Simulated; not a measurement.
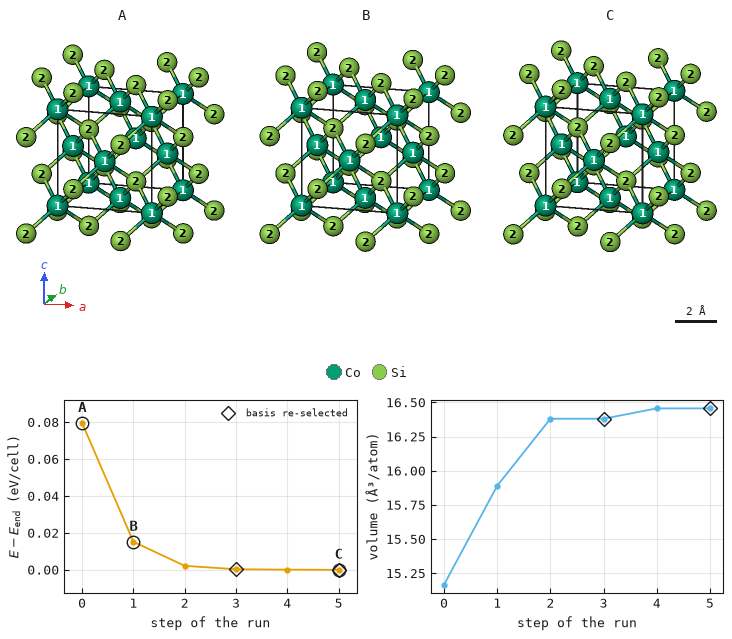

Frames of a relaxation of crystalline CoSi (built on the zinc blende type) (coarse preliminary run), marked on the history of the run. The picture is a ball-and-stick view of the conventional cell (4 times the calculation's cell), seen slightly off an axis. Lengths and directions refer to the drawn axes.

Computed with an electronic-structure code, DFT PBE, scalar-relativistic, plane waves, PAW. Set-up: plane-wave cutoff 420 eV; k-point mesh 8 × 8 × 8; occupations gaussian; smearing width 0.1 eV; no spin polarisation; cell and atoms relaxed; force threshold 0.05 eV/Å; at most 80 steps.

Describe the path.

After 3 accepted moves (5 points after the start) the energy has fallen by 79.5 meV per cell of the calculation. All forces vanish by symmetry, so only the cell relaxes. The pressure goes from 10.56 to 0.04 GPa. The SCF was repeated twice at an unchanged geometry on a basis and grid sized afresh for the cell, which shifted the energy by 1.9 meV per cell of the calculation at most. The atoms keep their places relative to the cell (all moves are under 0.005 Å). The volume changes by +8.5 %, with a = b = c 4.951 → 5.087 Å (+2.8 %). Among the contacts that change: Co1–Si2 2.144 → 2.203 Å. The space group stays F-43m (No. 216). The run took 9.9 s on 1 thread of Arm Neoverse V1, on a shared host, peak memory 0.3 GiB. Energy changes below include the shifts from bases selected anew. From step 0 to 1: volume +4.8 %, energy −64.3 meV per cell of the calculation. From step 1 to 5: volume +3.6 %, energy −15.2 meV per cell of the calculation.
